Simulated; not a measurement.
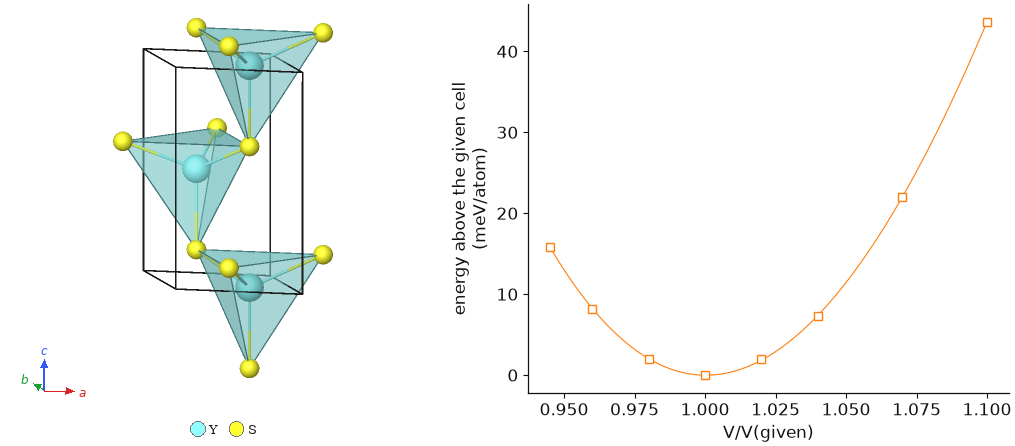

The plot gives the computed energy above the given cell against V/V(given) for YS, space group P6_3mc (No. 186) (cell built by us, not taken from a database). The conventional cell is drawn beside the plot.

Starting cell:
```xyz
4
Lattice="4.2700 0.0000 0.0000 -2.1350 3.6979 0.0000 0.0000 0.0000 7.2802" Properties=species:S:1:pos:R:3 pbc="T T T"
Y     2.1350    1.2326   -0.0383
Y     0.0000    2.4653    3.6018
S     2.1350    1.2326    4.5898
S     0.0000    2.4653    0.9497
```

Method: plane-wave density functional theory, PAW datasets, Gaussian smearing 0.05 eV: equation of state, the given cell scaled in volume with shape and atoms relaxed at each volume; third-order Birch-Murnaghan fit. Level: PBE, no spin polarisation.

- PAW set: soft_2
- wave cutoff: 420 eV
- k mesh: 10×10×6

V(given) is 28.74 Å³/atom.

From this curve and the settings, what does the calculation give for the pressure at the same points?

The pressure falls from 3.314 GPa at V/V(given) 0.945 to −4.590 GPa at 1.100, and changes sign near 1.000.

```
V/V(given)  pressure (GPa)
     0.945           3.314
     0.960           2.319
     0.980           1.133
     1.000           0.001
     1.020          -1.077
     1.040          -2.031
     1.070          -3.413
     1.100          -4.590
```

Wall-clock times with 4 atoms in the input, where recorded: PBE fixed-volume relaxation (7 runs), 13 to 32 s each; PBE single point, 51 s. They ran on 2 threads of Arm Neoverse V2. The times give a sense of scale, and aren't a controlled comparison. The hosts were shared with other jobs. The program was a development build.
